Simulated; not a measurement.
System: BeF2, space group I4/mmm, 3 atoms in the cell.

```cif
data_structure
_symmetry_space_group_name_H-M 'P 1'
_symmetry_Int_Tables_number 1
_cell_length_a 5.7561
_cell_length_b 5.7561
_cell_length_c 5.7561
_cell_angle_alpha 156.402
_cell_angle_beta 156.402
_cell_angle_gamma 33.617
_cell_volume 30.53
loop_
_atom_site_label
_atom_site_type_symbol
_atom_site_fract_x
_atom_site_fract_y
_atom_site_fract_z
_atom_site_occupancy
Be1 Be 0.00000 0.00000 0.00000 1
F1 F 0.40418 0.40418 0.00000 1
F2 F 0.59582 0.59582 0.00000 1
```

DFT PBE, scalar-relativistic, plane waves, PAW, no spin polarisation, 14×14×14 k mesh, 420 eV cutoff.

What will the band structure look like? The path is Γ–X–P–N–Γ–M–S|S0–Γ|X–R|G–M.

An insulator. The gap along this path is 6.08 eV and indirect, from the valence-band top at X to the conduction-band bottom at Γ; the smallest direct gap is 6.58 eV, at Γ. The top valence level at X is a single band, not degenerate (spin aside). The top valence band spans 1.0 eV and the lowest conduction band 3.7 eV. The direct gaps are 9.62 eV at P, 7.21 eV at M and 9.59 eV at X.

The structure is an invented one, so it need not be a known or stable phase.

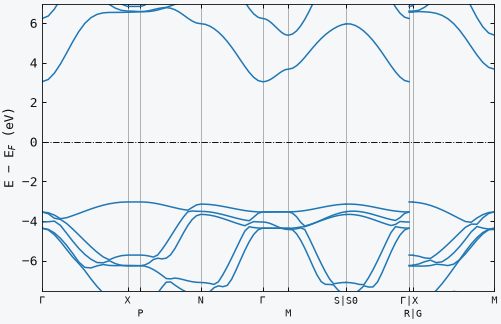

Band structure. Energies are counted from the Fermi level.

Run time: the PBE single point behind this (3 atoms in its input) took 40 s (wall time) on one thread of Arm Neoverse V1, with a peak memory of 0.43 GiB. The command was `dft run input.yaml --threads 1 --pin off --max-ram 2048MiB --backend cpu --events-out ev --progress --plain --runs-dir out`. The host was shared, so the time is rough. The program was a development build.
